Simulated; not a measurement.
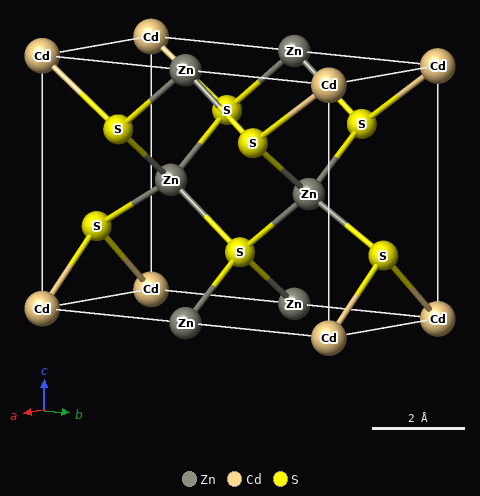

Lattice vibrations of solid Zn₃CdS₄ (a generated structure), space group Pmm2 (No. 25), at the zone centre. A ball-and-stick model of the cell of the calculation, seen from a free direction.

Method: DFT PBE, scalar-relativistic, plane waves, PAW. Settings: plane-wave cutoff 420 eV; k-point mesh 8 × 4 × 6; occupations fixed; no spin polarisation.

Frequencies are those without the non-analytic (LO–TO) term.

> Which optical modes does it have, at what frequencies, and is it stable there?

The calculation's cell holds 8 atoms, so there are 21 optical modes, in 21 levels. The optical modes span 5B₁ + 2A₂ + 7B₂ + 7A₁. No level is unstable.

```csv
level,symmetry,frequency (cm⁻¹),activity
1,B₁,58,infrared- and Raman-active
2,A₂,73,Raman-active
3,B₂,75,infrared- and Raman-active
4,B₁,85,infrared- and Raman-active
5,A₁,90,infrared- and Raman-active
6,B₂,100,infrared- and Raman-active
7,B₂,150,infrared- and Raman-active
8,A₁,157,infrared- and Raman-active
9,A₁,191,infrared- and Raman-active
10,B₁,241,infrared- and Raman-active
11,B₂,248,infrared- and Raman-active
12,A₁,249,infrared- and Raman-active
13,B₁,257,infrared- and Raman-active
14,A₂,265,Raman-active
15,B₂,273,infrared- and Raman-active
16,A₁,278,infrared- and Raman-active
17,B₁,281,infrared- and Raman-active
18,B₂,291,infrared- and Raman-active
19,A₁,299,infrared- and Raman-active
20,B₂,305,infrared- and Raman-active
21,A₁,316,infrared- and Raman-active
```

The modes drawn as arrows, 6 of the levels:

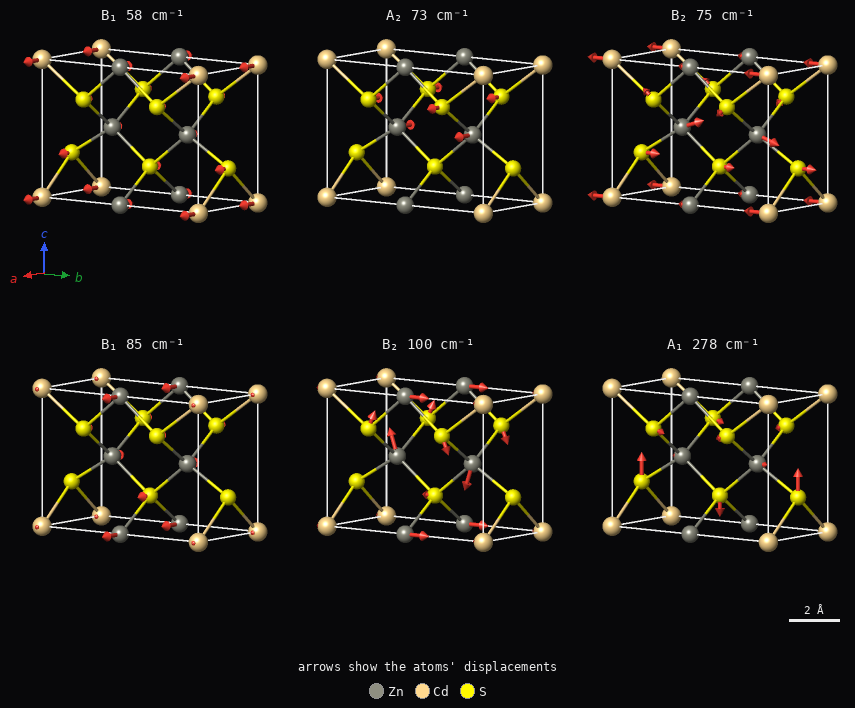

Cost: the PBE phonon run behind this took 7.8 min of wall time on 4 threads of Intel Xeon 6975P-C (Granite Rapids), with a peak memory of 3.8 GiB. The command was `dft run input.yaml --threads 4 --pin off --max-ram 8192MiB --backend cpu --events-out ev --progress --plain --runs-dir out`. The host was shared, and the program was a development build.
